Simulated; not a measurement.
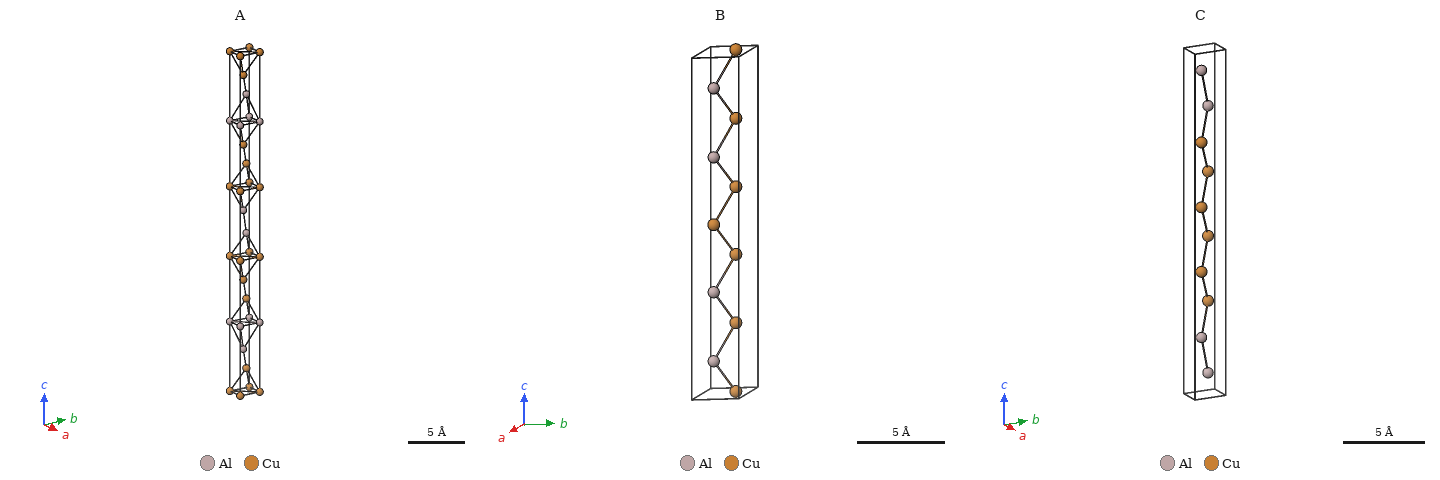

Three structures of Al2Cu3, each relaxed to rest (conventional cells in solid outline, small ones repeated, each panel with its own scale). Method: DFT PBE, scalar-relativistic, plane waves, PAW, without spin polarisation.

Give the type and space group of each panel.

A: 15 atoms a cell on a rhombohedral (trigonal R) lattice, R-3m; B: 10 atoms a cell on a primitive hexagonal lattice, P-6m2; C: 10 atoms a cell on a primitive hexagonal lattice, P-3m1.

Which of these is lowest in energy, and how far above it do the others lie?

B, then A (+68 meV/atom) and C (+126 meV/atom), energies at zero smearing.

Collect the results in a table.

| panel | structure | E − E(lowest) (meV/atom) | volume (Å³/atom) | gap (eV) |
| --- | --- | --- | --- | --- |
| B | P-6m2 | 0 | 13.3 | metal |
| A | R-3m | 68 | 13.6 | metal |
| C | P-3m1 | 126 | 13.7 | metal |

Some of these may be structure types tried for this composition rather than known phases, and the most stable form need not be among them. Gaps are taken on the k-mesh, the band path or extra points of each run.

Wall time of the runs: PBE single point (2 runs, 10 atoms), 8.2 to 11 min each; PBE cell relaxation (5 atoms), 15 min. They ran on one thread of Intel Xeon at 2.5 GHz (Skylake/Cascade Lake). This isn't a like-for-like benchmark. The hosts were shared with other jobs. The program was a development build.
